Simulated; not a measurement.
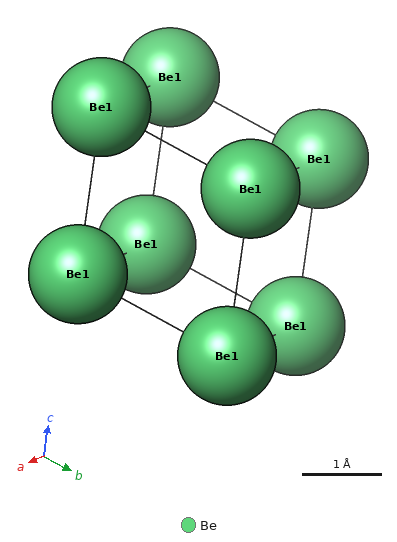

Figure 1. The structure (spheres-only view of the cell of the calculation, seen slightly off an axis; atoms are numbered from 1 in the order of the input).

Field-gradient calculation of Be

System: Be (1 atom in the cell).
Method: DFT, PBE, PAW with the program's default frozen-core files, scalar-relativistic, no spin polarisation.

It belongs to a series of runs on one base structure; here: z stretched by +1.5 % at fixed volume, PAW files. Figures and captions count atoms from 1; the log counts them from 0 in places.

The program's output:
```
Engine: dft, x86_64-unknown-linux-gnu
Pseudopotentials: kind: paw
Pseudopotential: Be, paw, valence charge 2, recommended cutoff 420 eV (normal), Be.paw
Functional definition: PBE
  parameter kappa = 0.804
  parameter beta = 0.06672455060314922
  exchange = pbe_x(kappa = kappa, mu = beta*pi^2/3)
  correlation = pbe_c(beta = beta)
Crystal: 1 atoms, lattice volume = 7.817 Å³
Basis set: ecut = 420 eV, 141 PW (Γ), exchange–correlation on 30×30×30 points (8 copies of the dense FFT grid, shifted against one another)
Bands: 5, of which v1, the nominal top of the filled ones, is band 1 counted from 1 (0 counted from 0)
Symmetry: 16 space group operations
Space group: I4/mmm (ITA 139), of the structure as read, at distance tolerance 2.0e-5 Å
k-points: 641 of 8000
Non-local potential: Be, projectors of the file, l = 0: 2, l = 1: 2, l = 2: 1
PAW form: soft (Blöchl's): semilocal exchange-correlation on the pseudo side does not see the compensation charge
PAW one-centre angular grid: Be, 110 points (default); XC on 64 Gauss nodes
Initial density: superposition of atomic densities (neutral atoms: chi_scale 0, normalization atom), corrected by the library's trained network
Initial wavefunctions: pseudopotential atomic-orbital guess
Functional: x = pbe(κ = 0.804, μ = 0.2195149727645171), c = pbe(β = 0.06672455060314922)
SCF iter   1: F=—  HF=-92.663784 eV  |F-HF|=—  |Δ(HF+E_count)|=         —  Δρ=5.56e-4  dr2=9.00e-6  ethr=1.77e-3  ⟨swp⟩=4.6  Hψ=29836  notcnv=0
preconditioner: auto → none  [metal: Δε(μ)=0.032 eV  Ē_g=19.017 eV  σ=0.050 eV  W_gap=0.16  n_scr=0 (ndim 8)  ℏωp=18.8 eV  f_vac=0.000  D(μ)=0.14/eV (n_scr^D=0)]
SCF iter   2: F=—  HF=-92.663818 eV  |F-HF|=—  |Δ(HF+E_count)|=   3.38e-5  Δρ=2.82e-4  dr2=2.33e-6  ethr=4.50e-7  ⟨swp⟩=1.9  Hψ=8915  notcnv=0
iter 3 did not close the SCF: its close was put off for the readings that it lacked (scf_convergence_deferred on its scf_iter line)
SCF iter   3: F=-92.663803 eV  HF=-92.663803 eV  |F-HF|=7.58e-10  |Δ(HF+E_count)|=   1.48e-5  Δρ=7.18e-6  dr2=2.01e-9  ethr=1.17e-7  ⟨swp⟩=1.3  Hψ=3581  notcnv=0
iter 4 did not close the SCF: its close was put off for the readings that it lacked (scf_convergence_deferred on its scf_iter line)
SCF iter   4: F=-92.663803 eV  HF=-92.663803 eV  |F-HF|=4.52e-11  |Δ(HF+E_count)|=   3.78e-9  Δρ=2.32e-6  dr2=1.50e-10  ethr=1.01e-10  ⟨swp⟩=1.7  Hψ=3808  notcnv=0
iter 5 did not close the SCF: its close was put off for the readings that it lacked (scf_convergence_deferred on its scf_iter line)
SCF iter   5: F=-92.663803 eV  HF=-92.663803 eV  |F-HF|=6.82e-13  |Δ(HF+E_count)|=  5.16e-11  Δρ=1.98e-7  dr2=1.11e-12  ethr=7.52e-12  ⟨swp⟩=2.0  Hψ=4010  notcnv=0
SCF iter   6: F=-92.663803 eV  HF=-92.663803 eV  |F-HF|=1.42e-14  |Δ(HF+E_count)|=  6.82e-13  Δρ=2.71e-8  dr2=1.91e-14  ethr=1.00e-12  ⟨swp⟩=2.9  Hψ=9091  notcnv=0
SCF 1 converged in 6 iterations: F = -92.663803 eV  dr2 = 1.91e-14
  greatest PAW one-centre occupation: 0.350 electrons in one spin orbital (limit 2), on the Be atom at site 0 (counted from 0), in its partial waves of l = 0
```

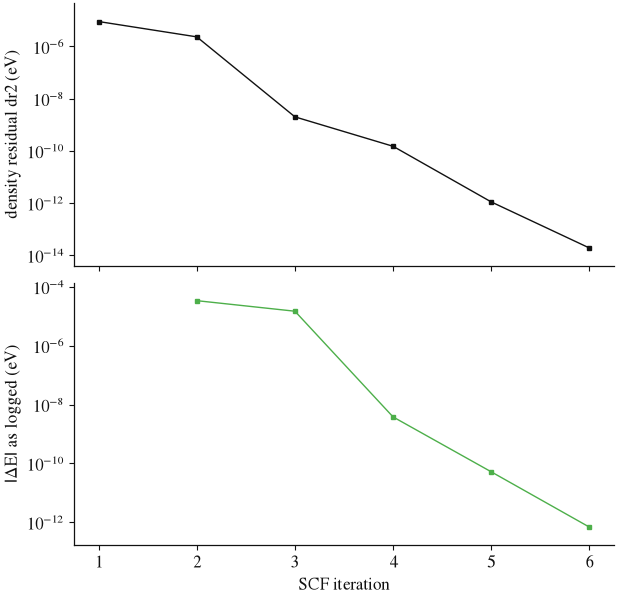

Figure 2. Convergence of the self-consistent field: density residual dr2 and size of the energy change against the SCF iteration. The residual falls at every step.

```
SCF converged after 6 iterations
Free energy (F): -92.663803 eV
Harris-Foulkes:  -92.663803 eV  (|F-HF|=1.42e-14)
Internal energy: -92.662670 eV  (E = F + TS)
E sigma→0 (E₀):  -92.663237 eV
Entropy (-TS):   -0.001133 eV (-1.133 meV/atom)
Fermi energy:    9.099187 eV
--- Per-component energies (eV) ---
  E_band       = 6.379220
  E_kinetic    = 21.290767
  E_local      = 3.025366  (includes V_loc(G=0)·N_el)
  E_nonlocal   = 4.310527
  E_hartree    = 0.020025
  E_xc         = -19.839493
  E_vxc        = -20.880055  (∫ρ·V_xc dr)
  E_paw        = -59.555151  (= ΣΔE_a)
  E_vpaw       = -1.407434  (= ΣTr[D̂ρ^β])
  E_aug_tail   = -0.000001  (compensation charges beyond the density's cutoff)
  E_ewald      = -41.914711
  E_smearing   = -0.001133  (= −TS)
  E_closure    = 0.000000  (closes the sum)
  Σ components = -92.663803   (vs F -92.663803, Δ=0.00e0)
--- Forces (eV/Å), atoms counted from 1 ---
  atom   1  Be     0.00000000    -0.00000000    -0.00000000
  max |Σ_I F_I| component: 6.16e-33 eV/Å
--- Stress (GPa, compression-positive) ---
        0.942673      -0.000000      -0.000000
       -0.000000       0.942673       0.000000
       -0.000000      -0.000000      -1.853025
  P = ⅓ Tr σ = 0.0108 GPa (0.108 kbar)
--- PAW observables at the nuclei: V_zz in 10²¹ V/m², potentials from the cell's mean, atoms counted from 1 ---
  atom   1  Be V_zz =    +0.033235   η = 0.0000   by run symmetry: allowed
            electrostatic potential = -242.625396 V   contact ρ = 238.366745 e/Å³
--- Band table (eV; the first three rows and the last of 641) ---
  k-point 0: bands = ["-3.1795", "28.4342", "28.5970", "28.5970", "39.5758"]
  k-point 1: bands = ["-3.0903", "28.0541", "28.2212", "28.4651", "38.4280"]
  k-point 2: bands = ["-2.8226", "27.0158", "27.1131", "28.0857", "36.6034"]
  k-point 640: bands = ["12.5011", "13.3739", "13.3739", "18.6374", "19.2134"]
```

File rho_z.tsv:
```
# z_ang	rho[e/angstrom^3]
# format = dft-planar-average/11
# lattice	-1.240962700	1.240962700	1.268988807
# lattice	1.240962700	-1.240962700	1.268988807
# lattice	1.240962700	1.240962700	-1.268988807
# sites	1
# site	4	0.000000000	0.000000000	0.000000000
0.000000	2.431567e-1
0.144381	2.450361e-1
0.288762	2.497713e-1
0.433142	2.552748e-1
0.577523	2.596155e-1
0.721904	2.619990e-1
0.866285	2.627876e-1
1.010666	2.628536e-1
1.155047	2.628536e-1
1.299427	2.627876e-1
1.443808	2.619990e-1
1.588189	2.596155e-1
1.732570	2.552748e-1
1.876951	2.497713e-1
2.021331	2.450361e-1
```

File v_z.tsv:
```
# z_ang	v_es[eV]	v_tot[eV]
# format = dft-planar-average/11
# xc	pbe
# density_cutoff_ev	1680
# datasets	Be=:simpson_from_first_knot:soft
# lattice	-1.240962700	1.240962700	1.268988807
# lattice	1.240962700	-1.240962700	1.268988807
# lattice	1.240962700	1.240962700	-1.268988807
# sites	1
# site	4	0.000000000	0.000000000	0.000000000
0.000000	-5.124045e0	-1.642959e1
0.144381	-4.570001e0	-1.581114e1
0.288762	-3.048242e0	-1.407396e1
0.433142	-8.947939e-1	-1.161383e1
0.577523	1.519287e0	-9.001569e0
0.721904	3.765491e0	-6.748349e0
0.866285	5.343833e0	-5.207537e0
1.010666	6.012105e0	-4.524365e0
1.155047	6.012105e0	-4.524365e0
1.299427	5.343833e0	-5.207537e0
1.443808	3.765491e0	-6.748349e0
1.588189	1.519287e0	-9.001569e0
1.732570	-8.947939e-1	-1.161383e1
1.876951	-3.048242e0	-1.407396e1
2.021331	-4.570001e0	-1.581114e1
```

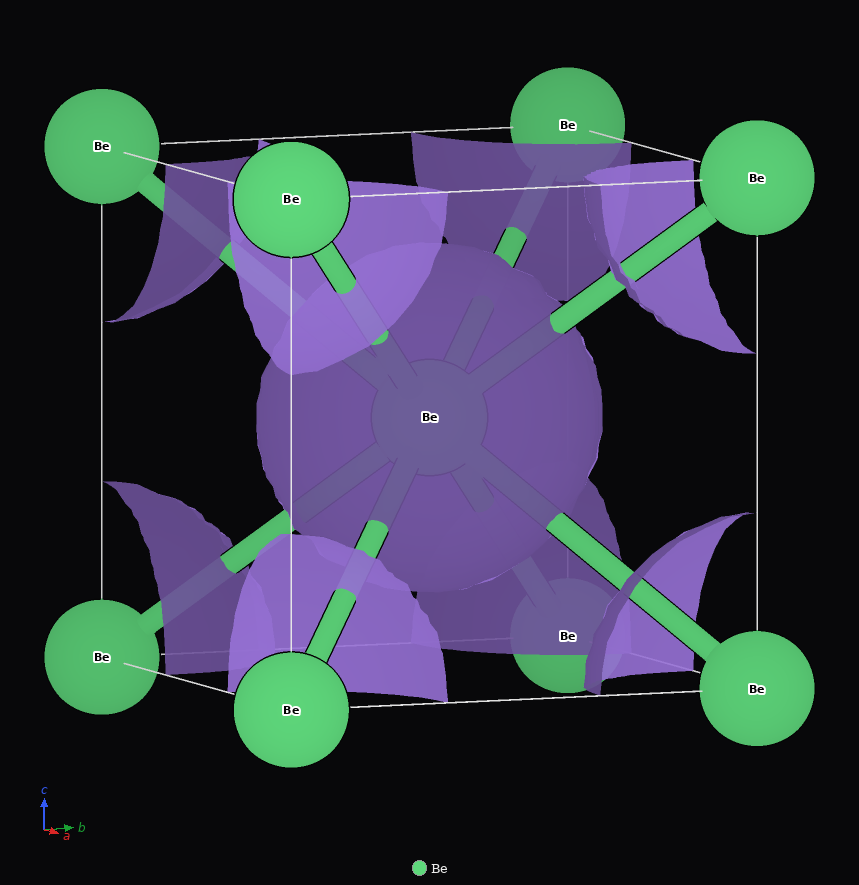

Figure 3. Isosurface of the electron localisation function at 0.5 (purple), seen slightly off an axis. Only the valence region is drawn (cores and ρ < 0.01 e/Å³ removed). Sticks mark near contacts. The outline is the cell set on symmetry axes. The ELF exceeds this value in one network that runs through the whole crystal, counted in one cell of 2 atoms.  Values along some short contacts: Be–Be (2.17 Å): the ELF is about 0.60 at the midpoint (nearly free electrons, as in a simple metal). The plotted fields are those of the smooth pseudo-waves, so they aren't physical inside the PAW spheres.

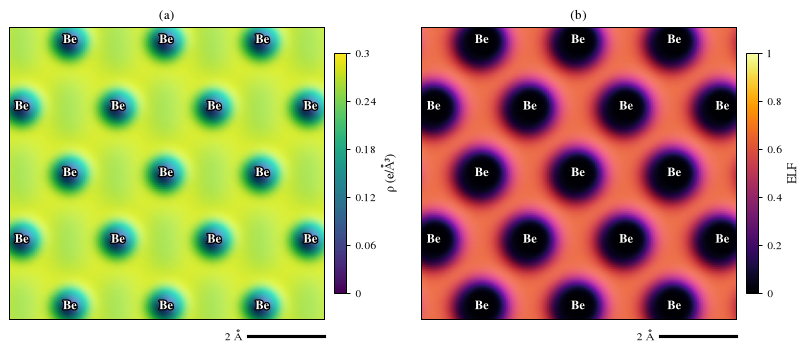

Figure 4. (a) valence pseudo-density; (b) ELF on the (11̄0) plane of the conventional cell. The plane passes through Be nuclei. Be–Be (2.17 Å): ρ is about 0.27 e/Å³ halfway; the ELF is about 0.60 at the midpoint (metallic bonding. Away from the nuclei the density in this plane falls to 0.25 e/Å³ at its lowest. The ELF has a maximum of about 0.60 in the space between the atoms.

This output came from the following input.

Input file:
```yaml
crystal:
  lattice:
    - [-1.2409627004, 1.2409627004, 1.268988807]
    - [1.2409627004, -1.2409627004, 1.268988807]
    - [1.2409627004, 1.2409627004, -1.268988807]
  atoms:
    - { symbol: Be, position: [0.0, 0.0, 0.0] }
kpoints:
  mp_grid: { grid: [20, 20, 20] }
scf:
  occupations: { method: fermi_dirac, width: 0.05 }
hamiltonian:
  xc: pbe
  pseudopotentials: { kind: paw }
output:
  forces: true
  stress: true
  eigenvalues: true
  efg: { contact_densities: true }
  write_density: true
  write_potential: true
  elf: true
  volumetric_format: npy
```

Launch command:
```bash
dft run input.yaml --threads 1 --pin off --max-ram 2048MiB --backend cpu --events-out ev --progress --plain --runs-dir out
```

Summary:

```csv
quantity,value
outcome,converged
space group (tolerance 0.01 Å),I4/mmm (139)
electrons treated,2
free energy,−92.6638 eV
Fermi energy,9.099 eV
pressure,0.01 GPa
field gradient V_zz (10²¹ V/m²),Be 0.0332
largest force (length of the vector),under 0.001 eV/Å
hardware,"1 thread of AMD EPYC (Zen 5), 16 GiB of memory available, shared host"
wall time,1.4 s
peak memory,0.38 GiB
```
